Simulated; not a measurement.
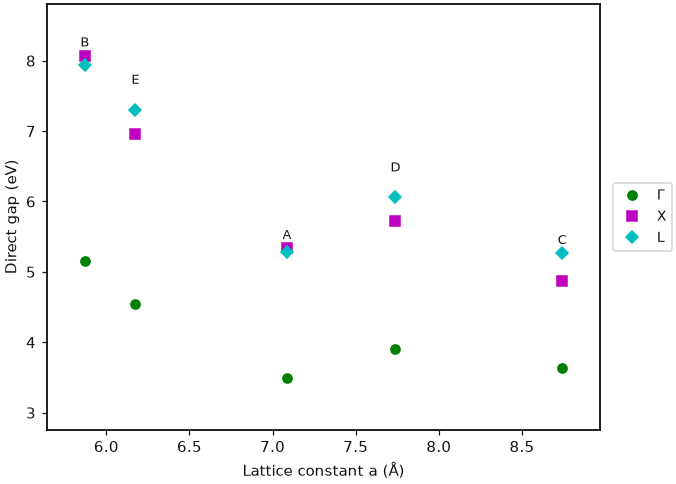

Direct gap at each named k point, for five zincblende crystals against the lattice constant, each in a cell relaxed with r2SCAN. All by the program with LDA, without spin-orbit coupling, no moments; potentials: built-in PAW set.

Which letter is which compound? They are NaCl, NaI, RbBr, KF and CsI.

A is NaI; B is KF; C is CsI; D is RbBr; E is NaCl.

Does the value at Γ follow the lattice constant?

Loosely: it tends to fall by about 0.5 eV per Å (correlation −0.80). More than one element changes from compound to compound, so size isn't the only cause. The lowest value is 3.49 eV (NaI) and the highest 5.16 eV (KF).

```
compound  a (Å)  k mesh  Γ (eV)  X (eV)  L (eV)  smallest gap found (eV)
      KF  5.871   8×8×8    5.16    8.07    7.94                     4.94
    NaCl  6.175   8×8×8    4.54    6.96    7.30                     4.54
     NaI  7.086   6×6×6    3.49    5.34    5.29                     3.49
    RbBr  7.739   6×6×6    3.90    5.72    6.06                     3.81
     CsI  8.742   6×6×6    3.64    4.87    5.26                     3.51
```

The PAW data sets were made with another functional. LDA, GGA and most meta-GGA functionals understate gaps. Spin-orbit coupling is left out, which matters for Cs, I and Br. The usual form of KF is rocksalt. The usual form of NaCl is rocksalt. The usual form of NaI is rocksalt. The usual form of RbBr is rocksalt. The usual form of CsI is CsCl-type. In KF, RbBr and CsI the smallest gap is indirect or lies off these points.

Timing: 5 timed runs behind this (LDA single point; inputs of 2 atoms) took 0.96 to 3.1 s of wall time each (median 1.4 s), on 2 threads of various Arm Neoverse and Intel Xeon processors (where recorded). Launch command: `dft run input.yaml --threads 2 --pin off --max-ram 2211MiB --backend cpu --events-out ev --progress --plain --runs-dir out`. Some hosts were shared, so the times are rough. The program was a development build.
